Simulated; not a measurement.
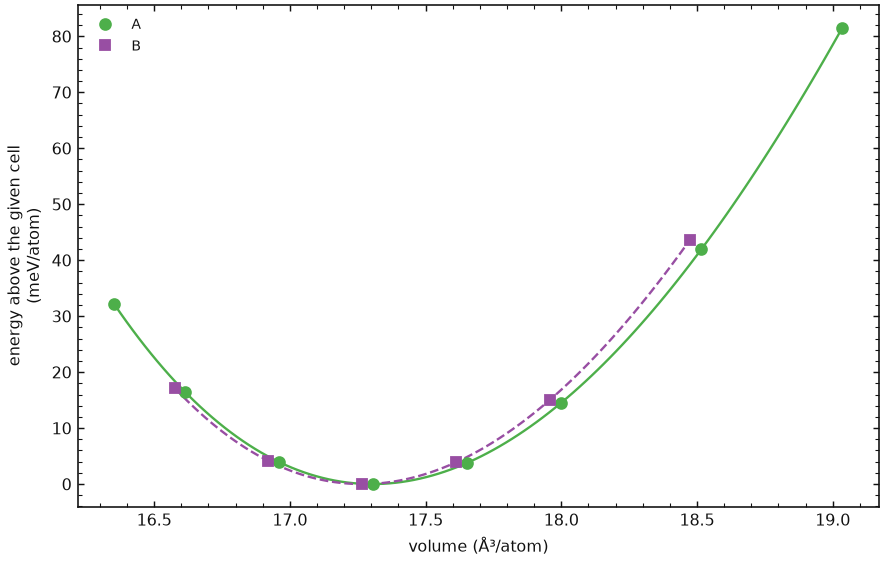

The figure compares two calculations of the energy against volume, each curve from its own zero. The first is for ThN, space group Fm-3m (No. 225) (cell built by us, not taken from a database).

The cell holds 2 atoms.

Computed with an electronic-structure code: plane-wave density functional theory, PAW datasets, Gaussian smearing 0.05 eV: equation of state, the given cell scaled in volume with shape and atoms relaxed at each volume (as far as symmetry leaves them free); third-order Birch-Murnaghan fit. Level: PBE, no spin polarisation.

```
     setting     value
     PAW set    soft_2
 wave cutoff    420 eV
      k mesh  12×12×12
symmetry use  detected
```

In the second, the level changes from PBE to r2SCAN, each curve being scaled from that level's own relaxed cell. The second calculation uses wave cutoff 500.0 eV.

> Which of A and B is the second calculation, and what did the change do?

B. The equilibrium volume hardly changes (17.30 and 17.27 Å³/atom) and the bulk modulus rises from 178 to 186 GPa (+4.5 %).

V0 and the bulk modulus come from third-order Birch–Murnaghan fits.

Wall time of the runs with 2 atoms in the input, where recorded: PBE single point (8 runs), 1.7 to 12 s each; r2SCAN single point (6 runs), 4.8 to 22 s each. They ran on 2 threads (processor not recorded). This isn't a like-for-like benchmark. The program was a development build.
